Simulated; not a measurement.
**Geometry relaxation, with input and output: Ge**

- system: Ge (P6/mmm, 1 atom in the cell)
- method: DFT, PBE, all-electron LAPW, scalar-relativistic, no spin polarisation

It belongs to a series of runs on one base structure; here: simple_hexagonal relaxed under pressure, LAPW. Figures and captions count atoms from 1; the log counts them from 0 in places.

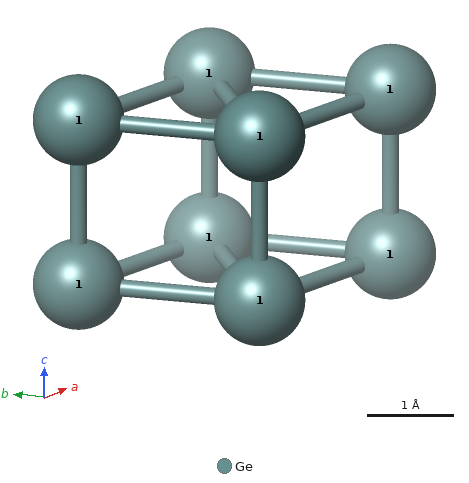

Fig. 1: The input geometry (ball-and-stick view of the cell of the calculation, seen at an oblique angle; atoms are numbered from 1 in the order of the input). Near neighbours in the crystal (not all of them lie inside the picture): Ge has 8 Ge at 2.04 to 2.17 Å.

### The input
```yaml
crystal:
  lattice:
    - [2.1734697746, 0.0, 0.0]
    - [-1.0867348873, 1.8822800391, 0.0]
    - [0.0, 0.0, 2.0379539555]
  atoms:
    - { symbol: Ge, position: [0.0, 0.0, 0.0] }
kpoints:
  mp_grid: { grid: [20, 20, 19] }
scf:
  occupations: { method: fermi_dirac, width: 0.1 }
hamiltonian:
  xc: pbe
  pseudopotentials: { kind: all_electron, lapw: { basis_error: 0.0005 } }
output:
  forces: true
  stress: true
  eigenvalues: true
relax:
  f_tol: 0.005
  max_steps: 12
  cell: { p_target: 390.0, stress_tol: 0.195 }
```

Launch command:
```bash
dft run input.yaml --threads 2 --pin off --max-ram 5120MiB --backend cpu --events-out ev --progress --plain --runs-dir out
```

### Log
```
The last accepted step is kept in [file] (removed where the run ends without a failure and the disk answers)
LAPW: plane waves up to 12.264 Å⁻¹, error target 5.0e-4 eV per atom; small_component_spin mean_spin; Ge in spheres of 0.988 Å, 22 of its electrons in bands, Dirac shells [] (how accurate: hamiltonian.pseudopotentials.lapw.basis_error, Limitations)
Engine: dft, x86_64-unknown-linux-gnu
Pseudopotentials: kind: all_electron
Pseudopotential: Ge, LAPW, valence charge 22, lapw/all_electron/scalar/gaussian/Ge, Koelling and Harmon's equation, gaussian nucleus
Functional definition: PBE
  parameter kappa = 0.804
  parameter beta = 0.06672455060314922
  exchange = pbe_x(kappa = kappa, mu = beta*pi^2/3)
  correlation = pbe_c(beta = beta)
Crystal: 1 atoms, lattice volume = 8.337 Å³
Basis set: ecut = 573.0799862523177 eV, 253 PW (Γ), exchange–correlation at level 2
Bands: 15, of which v1, the nominal top of the filled ones, is band 11 counted from 1 (10 counted from 0)
Symmetry: 24 space group operations
Space group: P6/mmm (ITA 191), of the structure as read, at distance tolerance 2.0e-5 Å
k-points: 440 of 7600
Non-local potential: Ge, projectors of the file, none
Initial density: superposition of atomic densities (chi_scale 0.1, normalization cell)
Initial wavefunctions: plane waves of lowest kinetic energy (no species holds an atomic orbital)
Functional: x = pbe(κ = 0.804, μ = 0.2195149727645171), c = pbe(β = 0.06672455060314922)
iter 1 solved again at ethr=2.12e-4 eV; its pass at ethr=1.00e-1 eV (dr2=4.67e-2 eV) is discarded
SCF iter   1: F=—  HF=-57110.018203 eV  |F-HF|=—  |Δ(HF+E_count)|=         —  Δρ=4.24e-2  dr2=4.68e-2  ethr=2.12e-4  ⟨swp⟩=3.0  Hψ=43766  notcnv=0
preconditioner: auto → none  [metal: Δε(μ)=0.027 eV  Ē_g=34.285 eV  σ=0.100 eV  W_gap=0.07  n_scr=2 (ndim 8)  ℏωp=48.1 eV  f_vac=0.000  D(μ)=0.19/eV (n_scr^D=0)  sad-step TF]
SCF iter   2: F=—  HF=-57109.953464 eV  |F-HF|=—  |Δ(HF+E_count)|=   6.47e-2  Δρ=2.57e-2  dr2=2.14e-2  ethr=2.12e-4  ⟨swp⟩=2.0  Hψ=18869  notcnv=0
SCF iter   3: F=—  HF=-57109.946483 eV  |F-HF|=—  |Δ(HF+E_count)|=   6.98e-3  Δρ=1.26e-2  dr2=4.82e-3  ethr=9.72e-5  ⟨swp⟩=2.0  Hψ=17204  notcnv=0
iter 4 solved again at ethr=1.84e-7 eV; its pass at ethr=2.19e-5 eV (dr2=4.06e-5 eV) is discarded
SCF iter   4: F=—  HF=-57109.945651 eV  |F-HF|=—  |Δ(HF+E_count)|=   8.32e-4  Δρ=1.03e-3  dr2=4.04e-5  ethr=1.84e-7  ⟨swp⟩=2.0  Hψ=30452  notcnv=0
SCF iter   5: F=—  HF=-57109.945644 eV  |F-HF|=—  |Δ(HF+E_count)|=   7.01e-6  Δρ=6.25e-5  dr2=1.43e-7  ethr=1.84e-7  ⟨swp⟩=2.0  Hψ=17203  notcnv=0
SCF iter   6: F=-57109.945644 eV  HF=-57109.945644 eV  |F-HF|=7.20e-10  |Δ(HF+E_count)|=   9.43e-8  Δρ=6.19e-6  dr2=1.69e-9  ethr=6.49e-10  ⟨swp⟩=2.8  Hψ=17909  notcnv=0
SCF 1 converged in 6 iterations: F = -57109.945644 eV  dr2 = 1.69e-9
relax step   1: F+E_penalty+E_count = -57109.94564418 eV  Δ(F+E_penalty+E_count) = +0.000e0 eV  max|allowed force component| = 0.000e0 eV/Å  Δτ_max = 0.0000 Å  P = +389.326 GPa  Ω = 8.337 Å³  (6 SCF iters, accepted)
Crystal: 1 atoms, lattice volume = 8.329 Å³
Basis set: ecut = 573.4553444752802 eV, 253 PW (Γ), exchange–correlation at level 2
Initial density: handed on by an earlier stage of this run
Initial wavefunctions: those handed on with the density
iter 1 solved again at ethr=2.41e-9 eV; its pass at ethr=1.00e-1 eV (dr2=5.30e-7 eV) is discarded
SCF iter   1: F=—  HF=-57109.925723 eV  |F-HF|=—  |Δ(HF+E_count)|=         —  Δρ=9.65e-5  dr2=6.45e-7  ethr=2.41e-9  ⟨swp⟩=5.0  Hψ=41050  notcnv=0
preconditioner: auto → none  [metal: Δε(μ)=0.064 eV  Ē_g=34.930 eV  σ=0.100 eV  W_gap=0.16  n_scr=2 (ndim 8)  ℏωp=48.1 eV  f_vac=0.000  D(μ)=0.18/eV (n_scr^D=0)]
SCF iter   2: F=-57109.925722 eV  HF=-57109.925722 eV  |F-HF|=5.05e-8  |Δ(HF+E_count)|=   3.11e-7  Δρ=3.22e-5  dr2=6.90e-8  ethr=2.41e-9  ⟨swp⟩=2.0  Hψ=17203  notcnv=0
SCF 2 converged in 2 iterations: F = -57109.925722 eV  dr2 = 6.90e-8
relax step   2: F+E_penalty+E_count = -57109.92572222 eV  Δ(F+E_penalty+E_count) = +1.992e-2 eV  max|allowed force component| = 0.000e0 eV/Å  Δτ_max = 0.0000 Å  P = +390.649 GPa  Ω = 8.329 Å³  (2 SCF iters, accepted)
Crystal: 1 atoms, lattice volume = 8.333 Å³
Basis set: ecut = 573.2716593364851 eV, 253 PW (Γ), exchange–correlation at level 2
iter 1 solved again at ethr=3.89e-10 eV; its pass at ethr=1.00e-1 eV (dr2=8.55e-8 eV) is discarded
SCF iter   1: F=—  HF=-57109.935478 eV  |F-HF|=—  |Δ(HF+E_count)|=         —  Δρ=1.63e-5  dr2=1.95e-8  ethr=3.89e-10  ⟨swp⟩=5.0  Hψ=41430  notcnv=0
preconditioner: auto → none  [metal: Δε(μ)=0.058 eV  Ē_g=34.924 eV  σ=0.100 eV  W_gap=0.14  n_scr=2 (ndim 8)  ℏωp=48.1 eV  f_vac=0.000  D(μ)=0.18/eV (n_scr^D=0)]
iter 2 solved again at ethr=7.96e-12 eV; its pass at ethr=8.85e-11 eV (dr2=1.75e-9 eV) is discarded
SCF iter   2: F=-57109.935477 eV  HF=-57109.935477 eV  |F-HF|=5.20e-9  |Δ(HF+E_count)|=   2.58e-8  Δρ=5.05e-6  dr2=1.75e-9  ethr=7.96e-12  ⟨swp⟩=2.0  Hψ=30450  notcnv=0
SCF 3 converged in 2 iterations: F = -57109.935477 eV  dr2 = 1.75e-9
relax step   3: F+E_penalty+E_count = -57109.93547749 eV  Δ(F+E_penalty+E_count) = -9.755e-3 eV  max|allowed force component| = 0.000e0 eV/Å  Δτ_max = 0.0000 Å  P = +390.001 GPa  Ω = 8.333 Å³  (2 SCF iters, accepted)
iter 1 solved again at ethr=7.92e-12 eV; its pass at ethr=1.00e-1 eV (dr2=1.74e-9 eV) is discarded
SCF iter   1: F=—  HF=-57109.935478 eV  |F-HF|=—  |Δ(HF+E_count)|=         —  Δρ=5.04e-6  dr2=1.74e-9  ethr=7.92e-12  ⟨swp⟩=3.1  Hψ=31544  notcnv=0  reapply=10
SCF iter   2: F=-57109.935478 eV  HF=-57109.935478 eV  |F-HF|=3.93e-10  |Δ(HF+E_count)|=   1.01e-9  Δρ=1.65e-6  dr2=1.89e-10  ethr=7.92e-12  ⟨swp⟩=2.2  Hψ=17295  notcnv=0
SCF 4 converged in 2 iterations: F = -57109.935478 eV  dr2 = 1.89e-10
relax step   4: F+E_penalty+E_count = -57109.93547759 eV  Δ(F+E_penalty+E_count) = -9.683e-8 eV  max|allowed force component| = 0.000e0 eV/Å  Δτ_max = 0.0000 Å  P = +390.002 GPa  Ω = 8.333 Å³  stress off target by 2.01e-3 GPa  SCF on the basis re-selected at this cell (its energy is not comparable with the rows above)  (2 SCF iters)
```

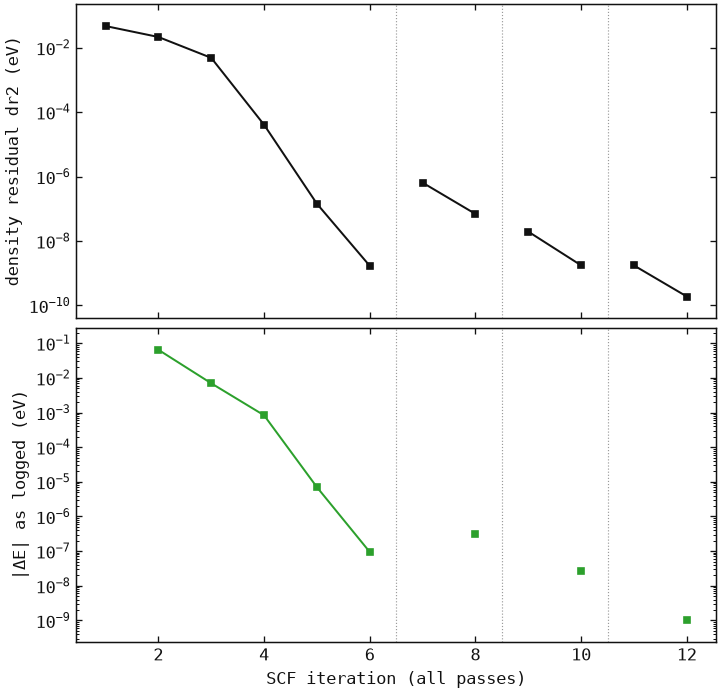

Fig. 2: Convergence of the self-consistent field: density residual dr2 and size of the energy change against the SCF iteration. The dotted lines part the SCF passes of the relaxation: geometry steps, rejected trials and re-solves on a re-selected basis. The passes take 6, 2, 2 and 2 iterations.

```
basis re-selected at this cell: Δ(F+E_penalty+E_count) = -9.683e-8 eV, ΔP = +0.000 GPa vs the last step (what re-selecting the basis moved, after the strain that the cell walked since its last selection, with what the two solves' SCF thresholds leave and, on support functions, any second-order correction that the steps lacked; it is no measure of the basis error at this ecutwfc). This SCF's stress stands 2.01e-3 GPa from its target on what of the cell is left free (relax.cell.stress_tol is 1.95e-1 GPa) and its largest allowed force component is 0.00e0 eV/Å (relax.f_tol is 5.00e-3 eV/Å): within both
SCF converged after 2 iterations
Free energy (F): -57109.935478 eV
Harris-Foulkes:  -57109.935478 eV  (|F-HF|=3.93e-10)
Internal energy: -57109.929414 eV  (E = F + TS)
E sigma→0 (E₀):  -57109.932446 eV
Entropy (-TS):   -0.006063 eV (-6.063 meV/atom)
Fermi energy:    33.847163 eV
--- Per-component energies (eV) ---
  E_band       = -579.040598
  E_kinetic    = 58367.589442
  E_xc         = -2180.666986
  E_electrostatic = -113296.851870  (all electrons and nuclei)
  E_smearing   = -0.006063  (= −TS)
  E_closure    = 0.000000  (closes the sum)
  E_atoms      = -57111.799917  (free atoms, spherical and without spin; not in F)
  Σ components = -57109.935478   (vs F -57109.935478, Δ=0.00e0)
  Basis errors (estimates in eV, not in F): energy 1.7e-4 per atom: plane waves 1.5e-4 (8.4e-5 summed), levels above the bands 1.5e-86, relativity 1.4e-8, radial functions 2.0e-5, core shells 2.0e-9; eigenvalues (radial functions only) 6.2e-7; not estimated: angular momenta, meshes, grids; target (lapw.basis_error) 5.0e-4; muffin-tin radii Ge 0.988 Å
--- Forces (eV/Å), atoms counted from 1 ---
  atom   1  Ge     0.00000000     0.00000000     0.00000000
  max |Σ_I F_I| component: 3.29e-32 eV/Å
--- Stress (GPa, compression-positive) ---
      390.002014      -0.000000       0.000000
       -0.000000     390.002014      -0.000000
        0.000000      -0.000000     390.000516
  P = ⅓ Tr σ = 390.0015 GPa (3900.015 kbar)
--- Band table (eV; the first three rows and the last of 440) ---
  k-point 0: bands = ["-132.2550", "-79.3688", "-79.3688", "-79.2745", "5.2893", "6.2634", "6.2634", "7.3045", "7.3045", "9.9392", "45.1228", "48.3351", "51.0040", "51.0040", "51.5782"]
  k-point 1: bands = ["-132.2545", "-79.3685", "-79.3685", "-79.2789", "5.3231", "6.2667", "6.2667", "7.2881", "7.2881", "10.0447", "43.0211", "50.4167", "51.1375", "51.1375", "51.6699"]
  k-point 2: bands = ["-132.2529", "-79.3674", "-79.3674", "-79.2919", "5.4190", "6.2762", "6.2762", "7.2407", "7.2407", "10.3638", "39.9164", "51.5354", "51.5354", "51.9438", "53.3686"]
  k-point 439: bands = ["-132.2172", "-79.4394", "-79.4280", "-79.4219", "5.9523", "6.0727", "6.5542", "6.7518", "7.6585", "30.8942", "31.0101", "32.6216", "36.8234", "38.0553", "39.2990"]
--- Relaxed structure (3 steps of the walk, 3 accepted, 1 SCFs on fresh bases) ---
  F+E_penalty+E_count = -57109.93547759 eV   max|allowed force component| = 0.000e0 eV/Å   (the final SCF, on the basis selected at the relaxed cell)
  cell:  # Å, volume = 8.3332 Å³
    - [2.1732750198894255, 6.60592034408533e-33, 1.6567209725791788e-20]
    - [-1.0866375099447128, 1.8821113766343738, -8.2836048628978e-21]
    - [1.5534244362352986e-20, -2.064680425203709e-33, 2.0372970470176734]
  atoms:
    - { symbol: Ge, position: [0.0, 0.0, 0.0] }
```

### Trajectory as extended XYZ (Å, eV, eV/Å), 4 frames, from step=1 to step=4
```
1
Lattice="2.1735 0.0000 0.0000 -1.0867 1.8823 0.0000 0.0000 0.0000 2.0380" Properties=species:S:1:pos:R:3:forces:R:3 step=1 energy=-57109.94564 pressure_GPa=389.33
Ge    0.0000    0.0000    0.0000    0.0000   0.0000   0.0000
1
Lattice="2.1731 0.0000 0.0000 -1.0865 1.8819 0.0000 0.0000 0.0000 2.0367" Properties=species:S:1:pos:R:3:forces:R:3 step=2 energy=-57109.92572 pressure_GPa=390.65
Ge    0.0000    0.0000    0.0000    0.0000   0.0000   0.0000
1
Lattice="2.1733 0.0000 0.0000 -1.0866 1.8821 0.0000 0.0000 0.0000 2.0373" Properties=species:S:1:pos:R:3:forces:R:3 step=3 energy=-57109.93548 pressure_GPa=390.00
Ge    0.0000    0.0000    0.0000    0.0000   0.0000   0.0000
1
Lattice="2.1733 0.0000 0.0000 -1.0866 1.8821 0.0000 0.0000 0.0000 2.0373" Properties=species:S:1:pos:R:3:forces:R:3 step=4 energy=-57109.93548 pressure_GPa=390.00
Ge    0.0000    0.0000    0.0000    0.0000   0.0000   0.0000
```

### Key numbers

```json
{"quantity": "outcome", "value": "converged"}
{"quantity": "space group (tolerance 0.01 Å)", "value": "P6/mmm (191)"}
{"quantity": "electrons in bands", "value": "22"}
{"quantity": "free energy", "value": "−57109.9355 eV"}
{"quantity": "Fermi energy", "value": "33.847 eV"}
{"quantity": "pressure", "value": "390.00 GPa"}
{"quantity": "final volume", "value": "8.33 Å³"}
{"quantity": "largest force (length of the vector) at the end", "value": "under 0.001 eV/Å"}
{"quantity": "final cell", "value": "a = 2.173 Å, b = 2.173 Å, c = 2.037 Å, α = 90.00°, β = 90.00°, γ = 120.00°"}
{"quantity": "hardware", "value": "2 threads of Intel Xeon (Sapphire Rapids), 16 GiB of memory available, shared host"}
{"quantity": "wall time", "value": "36 s (CPU time 68 s)"}
{"quantity": "peak memory", "value": "0.71 GiB"}
```

### Notes

The cell was relaxed to the target pressure of the input; what is minimised is then the enthalpy E + pV.
